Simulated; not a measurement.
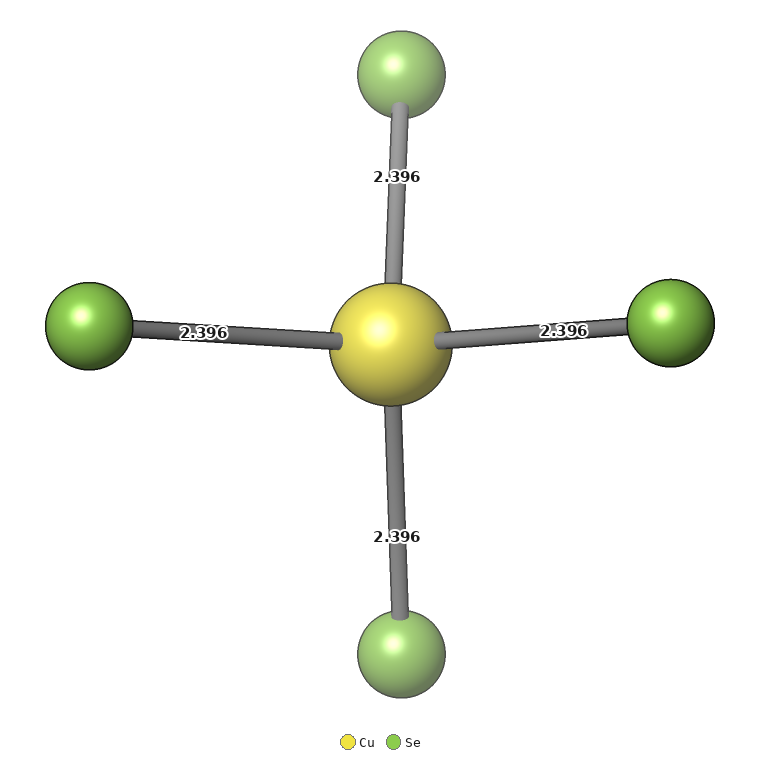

The surroundings of site Cu1 (at 0.000, 0.000, 0.000) in GaCuSe₂ in space group P-4m2, with bond lengths in Å.

The cell is taken from the input geometry of an electronic-structure calculation (not necessarily at equilibrium); the starting structure was generated, so it need not be a known form of this composition.

```xyz
4
Lattice="3.9307 0.0000 0.0000 0.0000 3.9307 0.0000 0.0000 0.0000 5.6421" Properties=species:S:1:pos:R:3 pbc="T T T"
Cu    0.0000    0.0000    0.0000
Se    0.0000    1.9654    1.3698
Ga    1.9654    1.9654    2.8211
Se    1.9654    0.0000    4.2724
```

Bond valence s = exp((R0 − d)/b), R0 fitted to published crystal structures with b = 0.37 Å; R0 in Å: Cu+–Se 1.987.

Question: Calculate the bond-valence sum of Cu1 from the bonds drawn.

Answer: 4 × 0.331 = 1.32 v.u., against a formal valence of 1: overbonded (bonds short for this ion) by 0.32.

Further R0 (Å): Ga3+–Se 2.297.

Question: And over the whole structure?

Answer:
| site | x, y, z | formal valence | bond-valence sum | difference |
| --- | --- | --- | --- | --- |
| Cu1 | 0.000, 0.000, 0.000 | +1 | 1.34 | 0.34 |
| Se1 | 0.000, 0.500, 0.243 | −2 | 2.03 | 0.03 |
| Ga1 | 0.500, 0.500, 0.500 | +3 | 2.72 | -0.28 |

These sums include all anions within 5 Å. The global instability index (root mean square of the differences over all atoms) is 0.22 v.u.: above 0.2, which by the usual rule of thumb marks a strained structure, or a parameter that doesn't suit the bond. The cell was not relaxed for this table, and a volume that is off by a few per cent shifts all sums together.

The HSE06 single point behind this (4 atoms in its input) took 23 s of wall time on 4 threads of Arm Neoverse V2, with a peak memory of 1.2 GiB. Command: `dft run input.yaml --threads 4 --pin off --max-ram 3686MiB --backend cpu --events-out ev --progress --plain --runs-dir out`. The host was shared with other jobs. The program was a development build.
